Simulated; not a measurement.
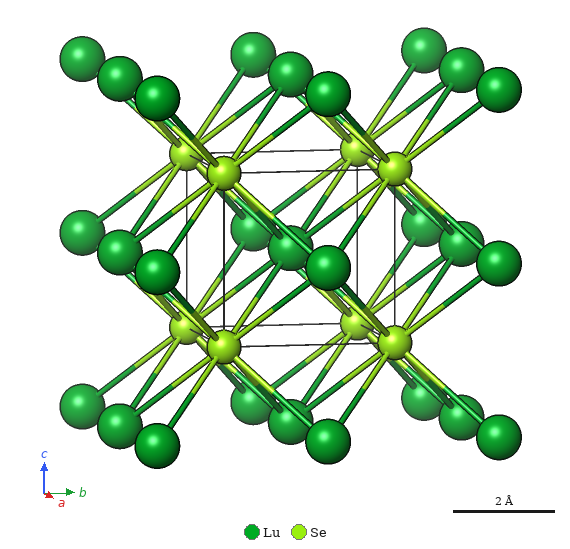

The image is a ball-and-stick drawing of a crystal, viewed slightly off an axis. The edges of the conventional unit cell are marked. The bonded neighbours beyond the faces are included.

LuSe, caesium chloride (CsCl, B2) type, space group Pm-3m (No. 221), a = 3.489 Å, b = 3.489 Å, c = 3.489 Å, α = 90.00°, β = 90.00°, γ = 90.00°. Starting structure: a structure type filled with these elements by a generator (whether the compound takes this form wasn't checked). Earlier steps of the study, as a rule a relaxation of our own, may have changed the cell and positions, so they can lie some per cent off the listed ones. A calculation with the program used it as input.

This one geometry was computed with an electronic-structure code (DFT, plane waves, PAW) at four levels of theory: PBEsol, LDA, PBE with spin-orbit coupling and r2SCAN.

Q: Which level gives the highest pressure at this volume, and what does that say about its equilibrium volume?

A: Highest: PBE with spin-orbit coupling (-0.2 GPa), which points to the largest equilibrium volume. Lowest, with the smallest volume: LDA (-6.9 GPa). Levels within 0.5 GPa of each other can't be told apart.

Q: How does the band gap change with the level of theory?

A: All levels give a metal.

Q: Collect the results in a table.

A:
| level | cutoff (eV) | k-mesh of the run's cell | gap (eV) | pressure (GPa) |
| --- | --- | --- | --- | --- |
| PBEsol | 420 | 8×8×10 | metal | -4.1 |
| LDA | 420 | 8×8×10 | metal | -6.9 |
| PBE with spin-orbit coupling | 420 | 8×8×10 | metal | -0.2 |
| r2SCAN | 500 | 8×8×10 | metal | -1.6 |

Gaps are taken on the k-mesh, the band path or extra points of each run.

Wall times with 4 atoms in the input: PBEsol single point, 16 s; LDA single point, 18 s; r2SCAN single point, 39 s; PBE single point with spin-orbit coupling, 3.3 min. They ran on 2 threads of Arm Neoverse V1. Launch command: `dft run input.yaml --threads 2 --pin off --max-ram 2662MiB --backend cpu --events-out ev --progress --plain --runs-dir out`. The times give a sense of scale, and aren't a controlled comparison. The hosts were shared, and the program was a development build.
